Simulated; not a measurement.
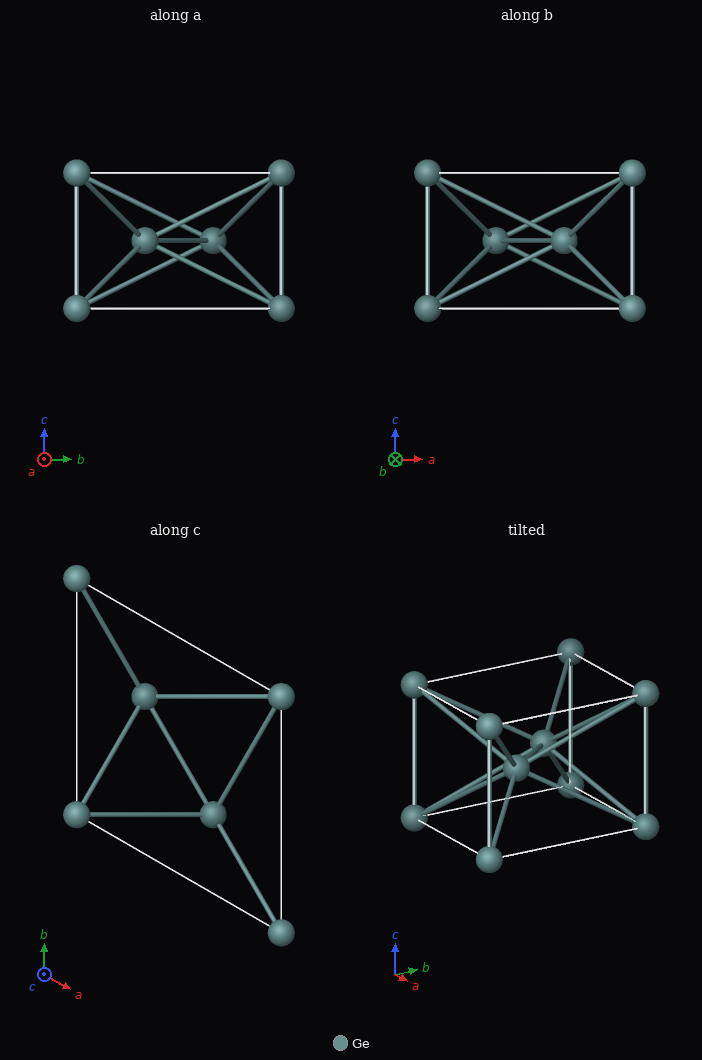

Ball-and-stick representation of a periodic structure, projected along the a axis, along the b axis, along the c axis and slightly off an axis. The frame is the conventional unit cell; atoms at its boundary are shown with their periodic copies.

Lattice parameters: a = 5.2021 Å, b = 5.2021 Å, c = 2.9850 Å, α = 90.000°, β = 90.000°, γ = 120.000°.

Question: Transcribe the picture into a CIF in P1 with every atom of the cell.

Answer:
```cif
data_structure
_symmetry_space_group_name_H-M 'P 1'
_symmetry_Int_Tables_number 1
_cell_length_a 5.2021
_cell_length_b 5.2021
_cell_length_c 2.9850
_cell_angle_alpha 90.000
_cell_angle_beta 90.000
_cell_angle_gamma 120.000
_cell_volume 69.96
loop_
_atom_site_label
_atom_site_type_symbol
_atom_site_fract_x
_atom_site_fract_y
_atom_site_fract_z
_atom_site_occupancy
Ge1 Ge 0.0000 0.0000 0.0000 1
Ge2 Ge 0.3333 0.6667 0.5000 1
Ge3 Ge 0.6667 0.3333 0.5000 1
```

It goes back to a structure type filled with this element by a generator (whether the element takes this form wasn't checked). Earlier steps of the study may have refined or changed the cell and positions. It went into a calculation with the program.

The BLYP equation of state behind this (3 atoms in its input) took 8.8 s of wall time on 2 threads of Arm Neoverse N1. The host was shared with other jobs. The program was a development build.
